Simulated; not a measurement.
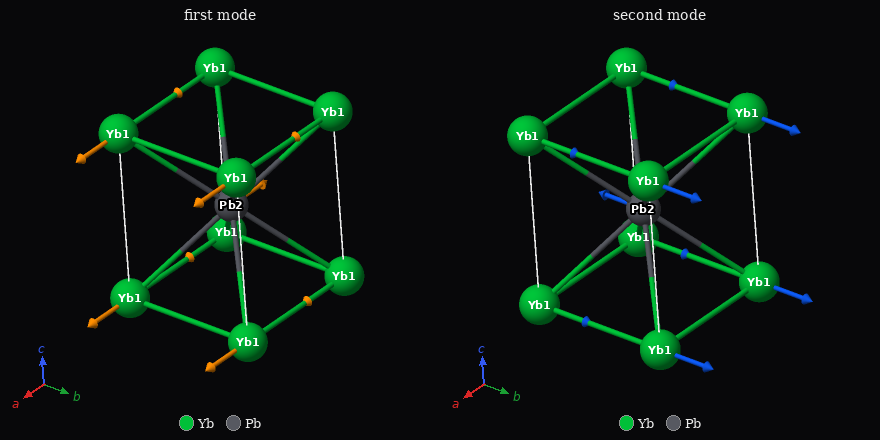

The system is YbPb (P4/mmm, No. 123; 2 atoms in the cell); the picture shows the reference structure; its two panels give the patterns of the first and the second mode as arrows. The energy is mapped over two normal modes frozen in (zone-centre modes of the 2-atom cell of this scan). The first coordinate is: amplitude of mode 4 (77 cm⁻¹), largest displacement; the second: amplitude of mode 5 (77 cm⁻¹), largest displacement. Nothing is relaxed (the cell and all other modes fixed). The grid has 11 × 11 points; 21 points were computed and 100 follow by symmetry. Points are written as (first, second). Energies: meV per cell, counted from the lowest grid point. Theory: DFT PBEsol, scalar-relativistic, plane waves, PAW. Settings: cutoff 420 eV, k-mesh 12×12×10 in the order of the run's cell vectors, gaussian smearing 0.15 eV, no spin polarisation.

Its coordinates:

```xyz
2
Lattice="3.5143 0.0000 0.0000 0.0000 3.5143 0.0000 0.0000 0.0000 4.4380" Properties=species:S:1:pos:R:3 pbc="T T T"
Yb    0.0000    0.0000    0.0000
Pb    1.7572    1.7572    2.2190
```

The input of one point:

```yaml
crystal:
  lattice:
    - [3.5143060426, 0.0, 0.0]
    - [0.0, 3.5143060426, 0.0]
    - [0.0, 0.0, 4.4379985738]
  atoms:
    - { symbol: Yb, position: [0.0, 0.0, 0.0] }
    - { symbol: Pb, position: [0.5, 0.5, 0.5] }
basis:
  ecutwfc: 420
kpoints:
  mp_grid: { grid: [12, 12, 10] }
hamiltonian:
  xc: pbesol
scf:
  occupations: { method: gaussian, width: 0.15 }
output:
  forces: true
  stress: true
  eigenvalues: true
  write_density: true
  write_potential: true
  elf: true
  volumetric_format: npy
```

Range: amplitude of mode 4 (77 cm⁻¹), largest displacement from −0.208 to 0.208 Å; amplitude of mode 5 (77 cm⁻¹), largest displacement from −0.208 to 0.208 Å.

> What will the energy surface look like?

The lowest grid point is at (0.000 Å, 0.000 Å). No other kind of well shows on this grid. The highest grid point, (−0.208 Å, −0.208 Å), lies 336 meV above the lowest.

```csv
"second ↓, first →",−0.208,−0.166,−0.125,−0.083,−0.042,0.000,0.042,0.083,0.125,0.166,0.208
0.208,336,269,216,178,155,148,155,178,216,269,336
0.166,269,207,158,123,102,95,102,123,158,207,269
0.125,216,158,113,80,60,54,60,80,113,158,216
0.083,178,123,80,49,30,24,30,49,80,123,178
0.042,155,102,60,30,12,6,12,30,60,102,155
0.000,148,95,54,24,6,0,6,24,54,95,148
−0.042,155,102,60,30,12,6,12,30,60,102,155
−0.083,178,123,80,49,30,24,30,49,80,123,178
−0.125,216,158,113,80,60,54,60,80,113,158,216
−0.166,269,207,158,123,102,95,102,123,158,207,269
−0.208,336,269,216,178,155,148,155,178,216,269,336
```

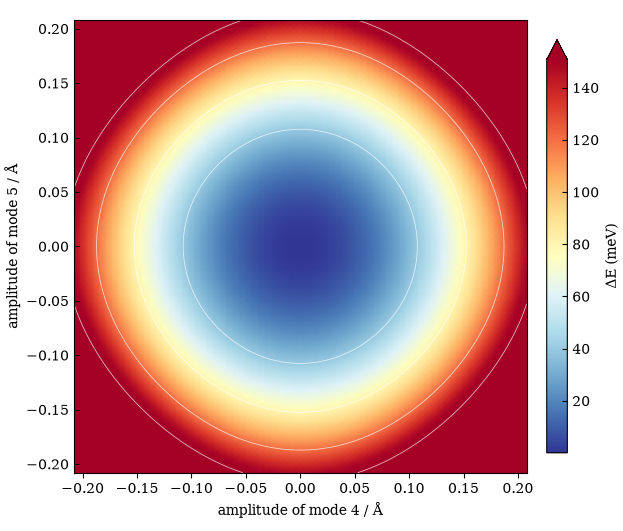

The picture shows a smooth colour map with a few white contour lines, one colour for all values above the top of the scale. Between grid points the surface is interpolated.

The whole map (21 points run) took 7.8 min on 2 threads of Arm Neoverse V2 (shared host).
